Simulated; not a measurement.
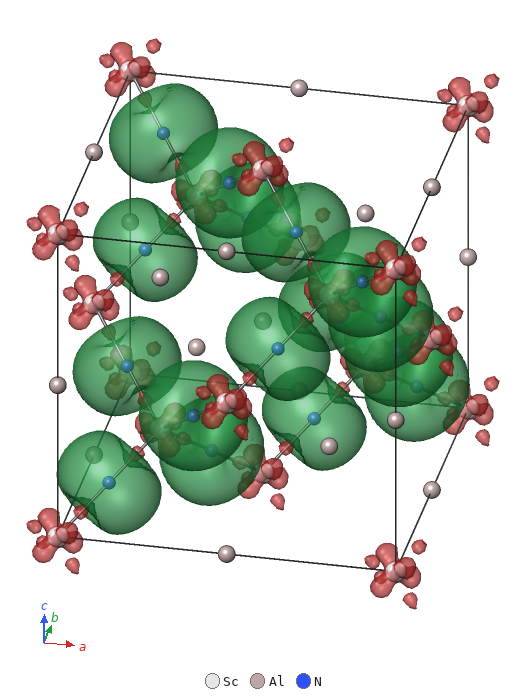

The picture shows: ScAlN$_{2}$. Isosurfaces of the spin density (up minus down) at +0.01 (green) and −0.01 e/Å³ (red), seen at an oblique angle. Sticks mark near contacts.

Space group Fd-3m; a structure generated by program, which may or may not match a known phase; spin-polarised.

All numbers below come from an electronic-structure code, DFT PBE, scalar-relativistic, plane waves, PAW.

In a PAW calculation such maps are meaningful between the atoms, not at the nuclei.

Where is the spin, and how is it ordered?

The largest spin moments sit on N: +0.8 μB (×16) in one cell of 32 atoms, with smaller moments on other sites: Al (up to −0.11 μB): parallel moments on the main sites in this solution. The cell of the calculation (8 atoms) carries 4.0 μB of net spin moment.

Cost: the run behind this (8 atoms in its input, 2 SCF iterations) took 2.3 min (wall time) on one thread of Arm Neoverse V2, with a peak memory of 0.92 GiB. The host was shared, so the time is rough. The program was a development build.
